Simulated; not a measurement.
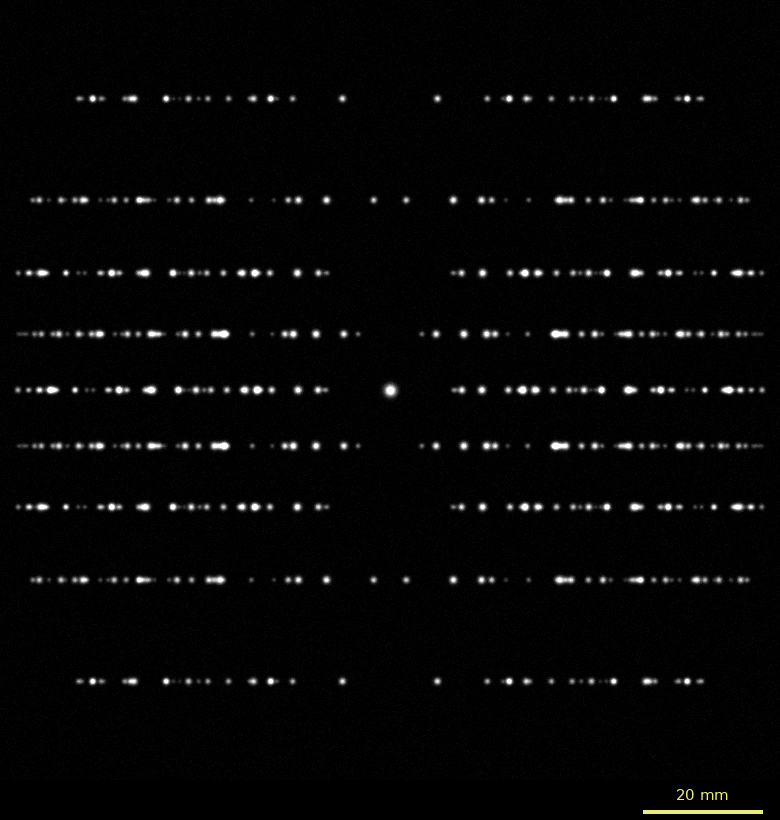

Simulated X-ray rotation photograph: Mo Kα radiation (λ = 0.7107 Å), cylindrical film of radius 57.3 mm unrolled, rotation axis vertical and normal to the beam, kinematic intensities without Lorentz or polarisation factors, the film spanning ±63° about the beam; spots down to d = 0.67 Å.

What lattice repeat along the rotation axis do the layer lines give?

The first layer line lies 9.5 mm from the equator, so tan ν = 0.165, sin ν = 0.163 and the period is λ/sin ν = 4.36 Å. Further lines follow at 19.8, 32.1, 49.2 mm.

The crystal is LuBi, space group P6_3/mmc (No. 194), a = 4.36 Å, c = 7.31 Å (hexagonal axes). Structure: coordinates from a relaxation at fixed volume with DFT PBEsol, scalar-relativistic, plane waves, PAW; the starting structure was generated, so it need not be a known form of this composition.

About which axis was it rotated?

About [100] (or an equivalent direction), whose length in the conventional cell is 4.362 Å.

Cost: the PBEsol fixed-volume relaxation behind this (4 atoms in its input) took 20 s on 4 threads (processor not recorded). The program was a development build.
